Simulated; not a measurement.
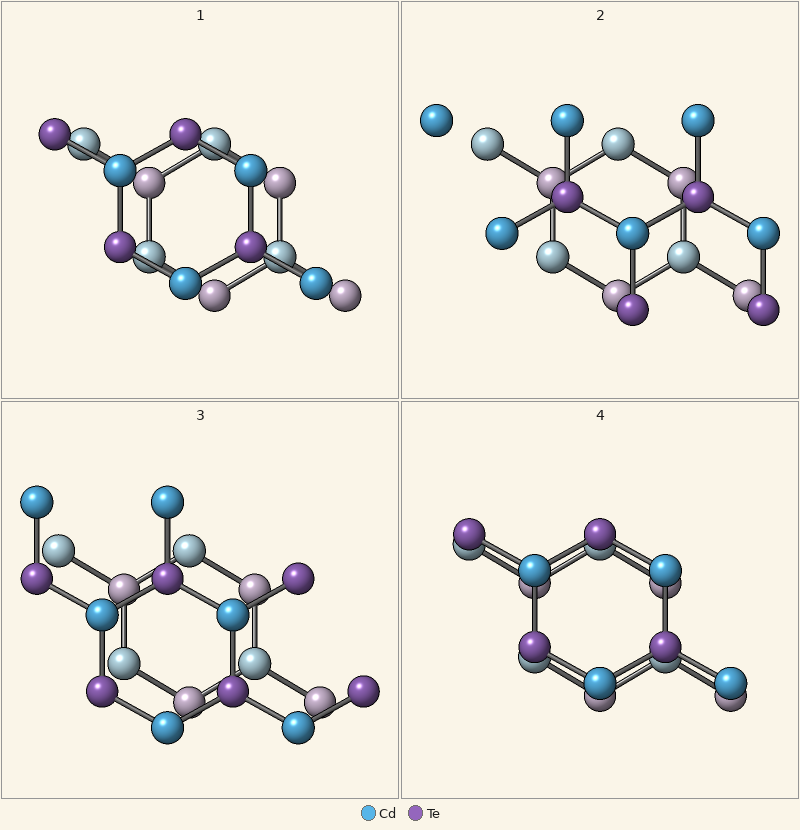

A bilayer of two CdTe sheets of the honeycomb type, the upper one turned by 180 degrees about the normal (4 atoms in the cell). The upper layer of a bilayer is slid over the lower one; relaxed at each slide: nothing; the origin of the map has Te4 above Cd1; the distance between the facing planes is held at 4.00 Å. Places are given modulo a cell vector. The map is drawn in real space over the plane of the slide. The scan uses a 9 × 9 grid; 19 points were computed and 62 follow by symmetry. Energies: mJ/m², counted from the lowest grid point. At a held distance the lowest stacking need not be the one that binds best once the distance relaxes. Level of theory: DFT PBE+D3(BJ), scalar-relativistic, plane waves, PAW. Settings: cutoff 420 eV, k-mesh 6×6×1, gaussian smearing 0.05 eV, no spin polarisation.

The numbered pictures are structures from this grid. They are seen from 5° off the normal. The lower layer is drawn fainter.

Which is the most stable, and how do the others follow?

4, at (0/9, 0/9) of the cell vectors: 0 mJ/m²; 1, at (7/9, 0/9) of the cell vectors: 23 mJ/m²; 3, at (6/9, 6/9) of the cell vectors: 43 mJ/m²; 2, at (3/9, 4/9) of the cell vectors: 60 mJ/m².

The map, with the structures marked:

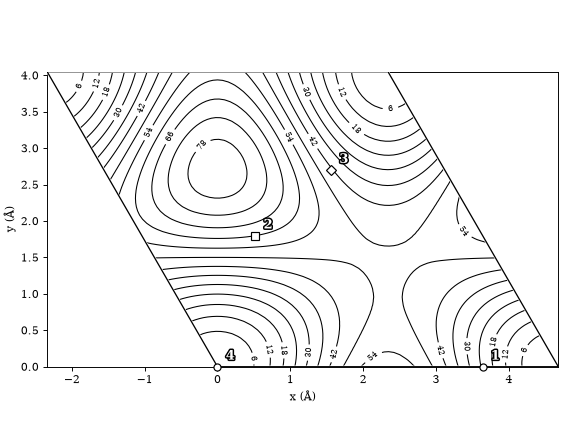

The picture shows contour lines labelled in mJ/m², the outline of one cell of the plane. Between grid points the surface is interpolated.

PAW datasets: the set soft_1.

The run behind this (4 atoms in its input) took 8.1 min on one thread of Arm Neoverse V1. Launch command: `dft run input.yaml --threads 1 --pin off --max-ram 3072MiB --backend cpu --events-out ev --progress --plain --runs-dir out`. The host was shared with other jobs. The program was a development build.
